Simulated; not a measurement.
**Run report: AlGaAs$_{2}$, density-of-states calculation (part 1 of 2)**

- system: AlGaAs$_{2}$ (16 atoms in the cell)
- method: DFT PBE, scalar-relativistic, plane waves, PAW, no spin polarisation

The structure was made by swapping elements on the sites of another compound; it need not be a known phase. It belongs to a series of runs on one base structure; here: Al and Ga exchanged on 2 pairs of sites drawn at random in a supercell of the crystal, relaxed. Figures and captions count atoms from 1; the log counts them from 0 in places.

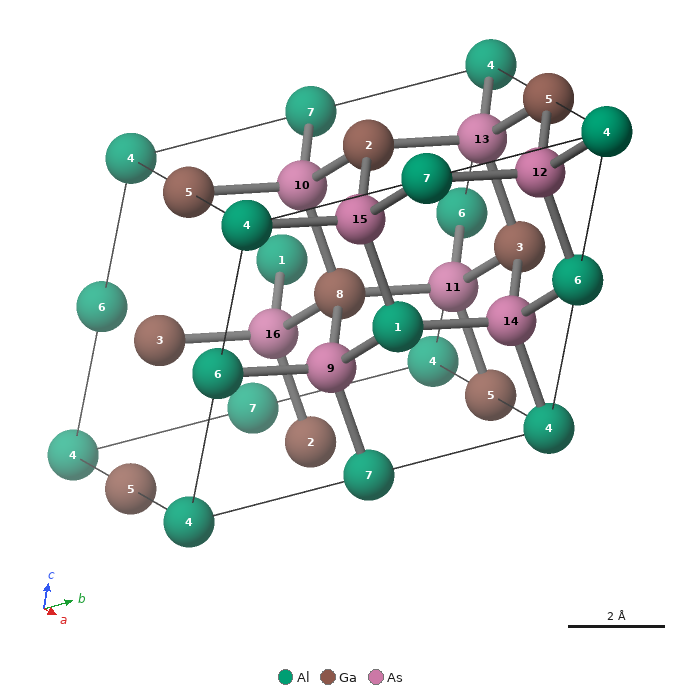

**Figure 1.** The structure (ball-and-stick view of the cell of the calculation, seen slightly off an axis; atoms are numbered from 1 in the order of the input). An atom can appear more than once, as a periodic image. Near neighbours in the periodic cell (some may lie outside the picture): Al has 4 As at 2.48 Å; Ga has 4 As at 2.48 to 2.49 Å; As has 3 Al at 2.48 Å and 1 Ga at 2.49 Å; As has 1 Al at 2.48 Å and 3 Ga at 2.48 to 2.49 Å.

### The input
```yaml
crystal:
  lattice:
    - [4.056685, 2.342146, -6.621451]
    - [-7.8e-05, -4.685557, -6.621954]
    - [-4.057889, 2.342751, -6.621983]
  atoms:
    - { symbol: Al, position: [0.9985419891, 0.5001717793, 0.5000236936] }
    - { symbol: Ga, position: [0.4993584715, 0.4989486197, 0.9995935805] }
    - { symbol: Ga, position: [0.4997824716, 0.9992209248, 0.499305089] }
    - { symbol: Al, position: [0.998604075, 0.0004000071, 0.9998433798] }
    - { symbol: Ga, position: [0.4999286948, 0.9991018846, 0.9991100934] }
    - { symbol: Al, position: [0.9985147941, 0.9998966484, 0.5000918081] }
    - { symbol: Al, position: [0.9985386183, 0.5001065759, 0.9998635721] }
    - { symbol: Ga, position: [0.5002727007, 0.4994003833, 0.4989798825] }
    - { symbol: As, position: [0.8761759299, 0.3742702222, 0.3742049641] }
    - { symbol: As, position: [0.3733152179, 0.3747739675, 0.8746918501] }
    - { symbol: As, position: [0.3733377155, 0.8749893946, 0.3747888772] }
    - { symbol: As, position: [0.8758944315, 0.8744297395, 0.8743748567] }
    - { symbol: As, position: [0.3733320018, 0.8746868351, 0.87494588] }
    - { symbol: As, position: [0.875772228, 0.8744945469, 0.374198397] }
    - { symbol: As, position: [0.8754325637, 0.3746634898, 0.8743412423] }
    - { symbol: As, position: [0.3733223077, 0.3748863831, 0.375182149] }
basis:
  ecutwfc: 420
kpoints:
  mp_grid: { grid: [4, 4, 4] }
hamiltonian:
  xc: pbe
scf:
  occupations: { method: gaussian, width: 0.02 }
  n_extra_bands: 8
output:
  forces: true
  stress: true
  eigenvalues: true
  populations: true
  dos:
    method: { smearing: { sigma: 0.1, scheme: gaussian } }
    projected: true
    de: 0.02
  write_density: true
  write_potential: true
  elf: true
  volumetric_format: npy
```

Machine: 4 threads of Intel Xeon @ 2.50GHz (Skylake/Cascade Lake), 189 GiB of memory available, shared host.

Command:
```bash
dft run input.yaml --threads 4 --pin off --max-ram 9216MiB --backend cpu --events-out ev --progress --plain --runs-dir out
```

### What the program printed
```
scf.n_extra_bands = 8 over 92 filled bands (N_el = 184.0): the run solves 100 bands
Engine: dft, x86_64-unknown-linux-gnu
Pseudopotentials: kind: paw
Pseudopotential: Al, paw, valence charge 3, recommended cutoff 420 eV (normal), Al.paw
Pseudopotential: Ga, paw, valence charge 13, recommended cutoff 420 eV (normal), Ga.paw
Pseudopotential: As, paw, valence charge 15, recommended cutoff 420 eV (normal), As.paw
Functional definition: PBE
  parameter kappa = 0.804
  parameter beta = 0.06672455060314922
  exchange = pbe_x(kappa = kappa, mu = beta*pi^2/3)
  correlation = pbe_c(beta = beta)
Crystal: 16 atoms, lattice volume = 377.636 Å³
Basis set: ecut = 420 eV, 7391 PW (Γ), exchange–correlation on 120×120×120 points (8 copies of the dense FFT grid, shifted against one another)
Bands: 100, of which v1, the nominal top of the filled ones, is band 92 counted from 1 (91 counted from 0)
Symmetry: 1 space group operations
Space group: P1 (ITA 1), of the structure as read, at distance tolerance 7.2e-5 Å
k-points: 36 of 64 (time reversal used)
Non-local potential: Al, projectors of the file, l = 0: 2, l = 1: 2, l = 2: 1
Non-local potential: Ga, projectors of the file, l = 0: 2, l = 1: 2, l = 2: 3, l = 3: 1
Non-local potential: As, projectors of the file, l = 0: 2, l = 1: 2, l = 2: 3, l = 3: 1
PAW form: soft (Blöchl's): semilocal exchange-correlation on the pseudo side does not see the compensation charge
PAW one-centre angular grid: Al, 110 points (default); XC on 64 Gauss nodes
PAW one-centre angular grid: Ga, 590 points (default); XC on 64 Gauss nodes
PAW one-centre angular grid: As, 590 points (default); XC on 64 Gauss nodes
Initial density: superposition of atomic densities (neutral atoms: chi_scale 0, normalization atom), corrected by the library's trained network
Initial wavefunctions: pseudopotential atomic-orbital guess
Functional: x = pbe(κ = 0.804, μ = 0.2195149727645171), c = pbe(β = 0.06672455060314922)
SCF iter   1: F=—  HF=-56137.847080 eV  |F-HF|=—  |Δ(HF+E_count)|=         —  Δρ=1.71e-3  dr2=2.21e-2  ethr=1.77e-3  ⟨swp⟩=6.2  Hψ=13795  notcnv=0
preconditioner: auto → Resta (q_TF=auto, 2.420 Å⁻¹)  ε∞=4.0  [insulator: Δε(μ)=0.663 eV  Ē_g=11.230 eV  σ=0.020 eV  W_gap=1.00  n_scr=88 (ndim 8)  ℏωp=19.5 eV  f_vac=0.047  D(μ)=0.00/eV (n_scr^D=0)  ε∞_Penn≈4.0]
SCF iter   2: F=—  HF=-56137.838073 eV  |F-HF|=—  |Δ(HF+E_count)|=   9.01e-3  Δρ=9.37e-4  dr2=6.01e-3  ethr=1.20e-5  ⟨swp⟩=2.0  Hψ=6479  notcnv=0  defer=108
SCF iter   3: F=—  HF=-56137.837866 eV  |F-HF|=—  |Δ(HF+E_count)|=   2.06e-4  Δρ=5.76e-4  dr2=1.13e-3  ethr=3.27e-6  ⟨swp⟩=2.0  Hψ=5538  notcnv=0  defer=108
SCF iter   4: F=—  HF=-56137.837181 eV  |F-HF|=—  |Δ(HF+E_count)|=   6.85e-4  Δρ=1.92e-4  dr2=1.95e-4  ethr=6.14e-7  ⟨swp⟩=2.0  Hψ=5363  notcnv=0  defer=108
SCF iter   5: F=—  HF=-56137.837316 eV  |F-HF|=—  |Δ(HF+E_count)|=   1.35e-4  Δρ=7.14e-5  dr2=1.85e-5  ethr=1.06e-7  ⟨swp⟩=2.0  Hψ=6803  notcnv=0  defer=108
SCF iter   6: F=—  HF=-56137.837311 eV  |F-HF|=—  |Δ(HF+E_count)|=   5.23e-6  Δρ=2.39e-5  dr2=2.60e-6  ethr=1.00e-8  ⟨swp⟩=2.0  Hψ=6803  notcnv=0  defer=108
SCF iter   7: F=—  HF=-56137.837310 eV  |F-HF|=—  |Δ(HF+E_count)|=   9.04e-7  Δρ=9.73e-6  dr2=2.59e-7  ethr=1.41e-9  ⟨swp⟩=2.0  Hψ=6806  notcnv=0  defer=108
SCF iter   8: F=-56137.837311 eV  HF=-56137.837311 eV  |F-HF|=4.80e-9  |Δ(HF+E_count)|=   8.49e-7  Δρ=1.44e-6  dr2=6.85e-9  ethr=5.43e-11  ⟨swp⟩=12.2  Hψ=24067  notcnv=0
SCF 1 converged in 8 iterations: F = -56137.837311 eV  dr2 = 6.85e-9
  greatest PAW one-centre occupation: 0.999 electrons in one spin orbital (limit 2), on the As atom at site 12 (counted from 0), in its partial waves of l = 2
```

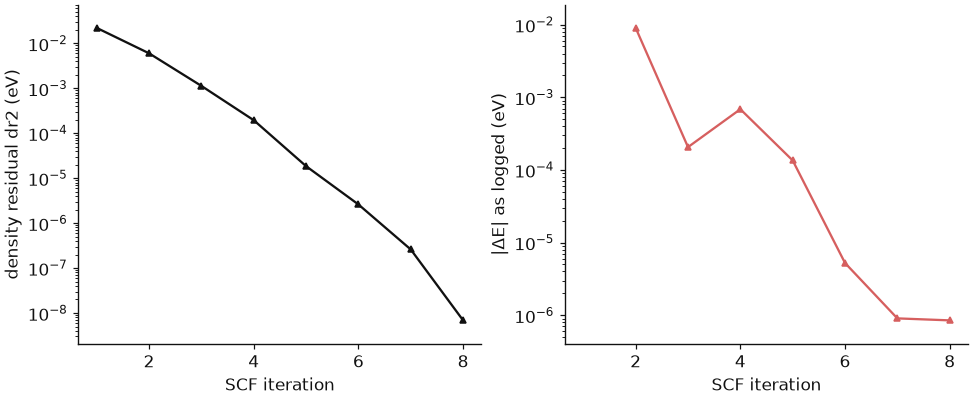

**Figure 2.** Convergence of the self-consistent field: density residual dr2 and size of the energy change against the SCF iteration. The residual falls at every step.

```
SCF converged after 8 iterations
Free energy (F): -56137.837311 eV
Harris-Foulkes:  -56137.837311 eV  (|F-HF|=4.80e-9)
Internal energy: -56137.837311 eV  (E = F + TS)
E sigma→0 (E₀):  -56137.837311 eV
Fermi energy:    7.122202 eV
--- Per-component energies (eV) ---
  E_band       = -2422.901066
  E_kinetic    = 1375.837134
  E_local      = -25852.757328  (includes V_loc(G=0)·N_el)
  E_nonlocal   = -3622.532681
  E_hartree    = 13232.407629
  E_xc         = -1065.635595
  E_vxc        = -977.554091  (∫ρ·V_xc dr)
  E_paw        = -24510.727264  (= ΣΔE_a)
  E_vpaw       = 189.293750  (= ΣTr[D̂ρ^β])
  E_aug_tail   = -0.000416  (compensation charges beyond the density's cutoff)
  E_ewald      = -15694.428791
  E_smearing   = -0.000000  (= −TS)
  E_closure    = 0.000000  (closes the sum)
  Σ components = -56137.837311   (vs F -56137.837311, Δ=0.00e0)
--- Forces (eV/Å), atoms counted from 1 ---
  atom   1  Al     0.00138655     0.00118729    -0.01491984
  atom   2  Ga     0.00373399    -0.00358299    -0.02858896
  atom   3  Ga    -0.00113713    -0.00180256    -0.02383691
  atom   4  Al    -0.00147494     0.00340100    -0.01135454
  atom   5  Ga    -0.00326339    -0.00184295    -0.02502657
  atom   6  Al     0.00346871    -0.00135209    -0.01803792
  atom   7  Al     0.00022354     0.00126050    -0.01636698
  atom   8  Ga    -0.00671333     0.00045389    -0.01949166
  atom   9  As    -0.00169476    -0.00116677     0.02048424
  atom  10  As     0.00171520     0.00075421     0.01791685
  atom  11  As     0.00176690     0.00075189     0.01947528
  atom  12  As    -0.00064070    -0.00044617     0.02067877
  atom  13  As     0.00181661     0.00070998     0.01887696
  atom  14  As    -0.00132188     0.00056372     0.01918548
  atom  15  As    -0.00050986     0.00091772     0.01925585
  atom  16  As     0.00264595     0.00019422     0.02174871
  max |Σ_I F_I| component: 1.45e-6 eV/Å
--- Stress (GPa, compression-positive) ---
       -0.055240      -0.001397       0.001108
       -0.001398      -0.052795       0.000864
        0.001108       0.000871       0.105098
  P = ⅓ Tr σ = -0.0010 GPa (-0.010 kbar)
--- Band table (eV; the first three rows and the last of 36) ---
  k-point 0: bands = ["-28.0381", "-28.0380", "-28.0378", "-28.0377", "-28.0377", "-28.0368", "-28.0366", "-28.0365", "-28.0151", "-28.0149", "-28.0149", "-28.0149", "-28.0145", "-28.0144", "-28.0144", "-28.0144", "-28.0143", "-28.0142", "-28.0141", "-28.0140", "-27.9068", "-27.9061", "-27.9058", "-27.9051", "-27.8959", "-27.8959", "-27.8954", "-27.8953", "-27.8952", "-27.8951", "-27.8945", "-27.8945", "-27.8780", "-27.8780", "-27.8777", "-27.8775", "-27.8774", "-27.8767", "-27.8763", "-27.8762", "-7.8082", "-7.8081", "-7.8080", "-7.7816", "-7.7410", "-7.7410", "-7.7409", "-7.7401", "-7.7399", "-7.7201", "-7.7198", "-7.7197", "-7.6931", "-7.6930", "-7.6929", "-7.6825", "-7.6825", "-7.6765", "-7.6764", "-7.6763", "-5.2744", "-3.7924", "-3.7923", "-3.7869", "-3.7805", "-3.1893", "-3.1893", "-3.1890", "0.4787", "0.4862", "0.4866", "0.8682", "1.2129", "1.2133", "1.2138", "4.4636", "4.4648", "4.4649", "4.4678", "4.4681", "4.4695", "5.8074", "5.8150", "5.8297", "5.8300", "5.8309", "5.8319", "5.8371", "5.8375", "6.7491", "6.7754", "6.7817", "7.4627", "7.9946", "7.9983", "7.9989", "8.3145", "8.3149", "8.3161", "8.5277"]
```

Time and hardware: the PBE single point behind this (16 atoms in its input) took 78 s of wall time on 4 threads of Intel Xeon at 2.5 GHz (Skylake/Cascade Lake). The machine was shared, and the program was a development build.
